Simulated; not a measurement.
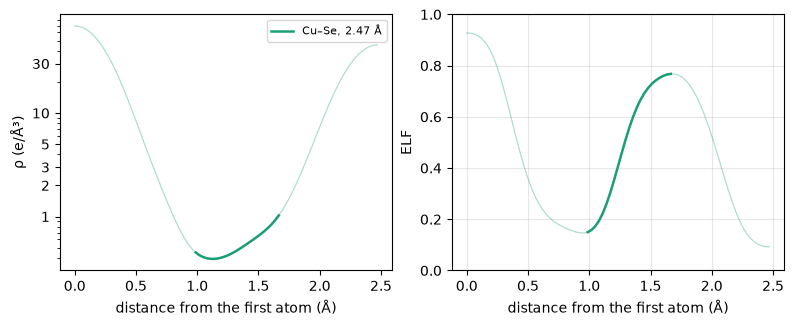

Figure. Cu₂Se. Valence electron density and electron localisation function along straight lines between neighbouring atoms. Thin, pale parts lie inside the atomic spheres.

Space group Fm-3m; started from the antifluorite prototype, which need not be the ambient phase; changed on purpose from its base cell (hydrostatic strain -1.3%); computed pressure about 7 GPa in this cell; computed without spin polarisation.

Computed with DFT, PBE, plane waves, PAW.

The density is the valence pseudo-density of a PAW calculation; it isn't the true density close to the nuclei.

Question: What can be read from the curves?

Answer: Cu–Se (2.47 Å): ρ at the midpoint is about 0.41 e/Å³; the ELF is about 0.40 at the midpoint.

The PBE single point behind this (3 atoms in its input) took 0.72 s on 4 threads (processor not recorded). The program was a development build.
